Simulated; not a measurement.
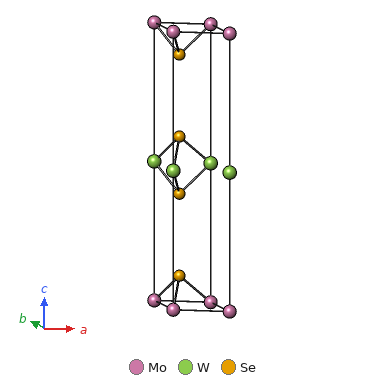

System: MoWSe₄, space group P-6m2 (No. 187) (cell built by us, not taken from a database). The picture shows the cell.

Input of the run:
```
crystal:
  lattice:
    - [3.3202572764, 0.0, 0.0]
    - [-1.6601286382, 2.8754271485, 0.0]
    - [0.0, 0.0, 16.3187344739]
  atoms:
    - { symbol: Mo, position: [0.0, 0.0, 0.0] }
    - { symbol: W, position: [0.0, 0.0, 0.5] }
    - { symbol: Se, position: [0.3333333333, 0.6666666667, 0.1022671059] }
    - { symbol: Se, position: [0.3333333333, 0.6666666667, 0.6028481882] }
    - { symbol: Se, position: [0.3333333333, 0.6666666667, 0.3971518118] }
    - { symbol: Se, position: [0.3333333333, 0.6666666667, 0.8977328941] }
basis:
  ecutwfc: 420
kpoints:
  mp_grid: { grid: [12, 12, 2] }
hamiltonian:
  xc: pbe
scf:
  occupations: { method: fixed }
output:
  forces: true
  stress: true
  eigenvalues: true
  polarization: {}
elastic:
  mode: relaxed_ion
  stencil: two_point
```

Run as:
```bash
dft run input.yaml --threads 4 --pin off --max-ram 8192MiB --backend cpu --events-out ev --progress --plain --runs-dir out
```

How it was computed, with an electronic-structure code: proper piezoelectric stress tensor of an insulator from Berry phases at small strains, Voigt columns xx yy zz yz xz xy, Cartesian axes of the cell vectors; plane waves with PAW datasets, Γ-centred k mesh. Level: PBE, no spin polarisation.

- wave cutoff: 420 eV
- k mesh: 12×12×2
- occupations: fixed
- pressure: 0 GPa
- ions: relaxed
- strain amplitude: 0.002

Predict the piezoelectric tensor e in Voigt notation.

The largest components, equal in size at 0.401 C/m², are e16, e21 and e22. Three components exceed 1 % of the largest: e16 = 0.401, e21 = 0.401, e22 = −0.401 C/m².

```json
{"": "x", "xx": "0.000", "yy": "0.000", "zz": "0.000", "yz": "0.000", "xz": "0.000", "xy": "0.401"}
{"": "y", "xx": "0.401", "yy": "-0.401", "zz": "0.000", "yz": "0.000", "xz": "0.000", "xy": "0.000"}
{"": "z", "xx": "0.000", "yy": "0.000", "zz": "0.000", "yz": "0.000", "xz": "0.000", "xy": "0.000"}
```

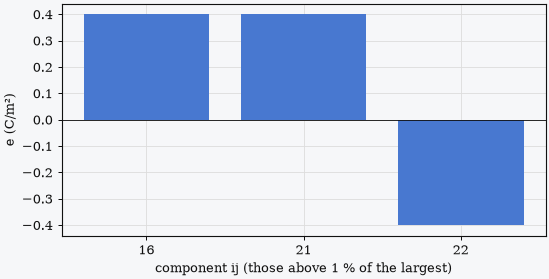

Time and hardware: the PBE elastic-constant run behind this (6 atoms in its input) took 12 min of wall time on 4 threads of Intel Xeon Platinum 8259CL (Skylake/Cascade Lake), with a peak memory of 1.4 GiB. The host was shared with other jobs. The program was a development build.
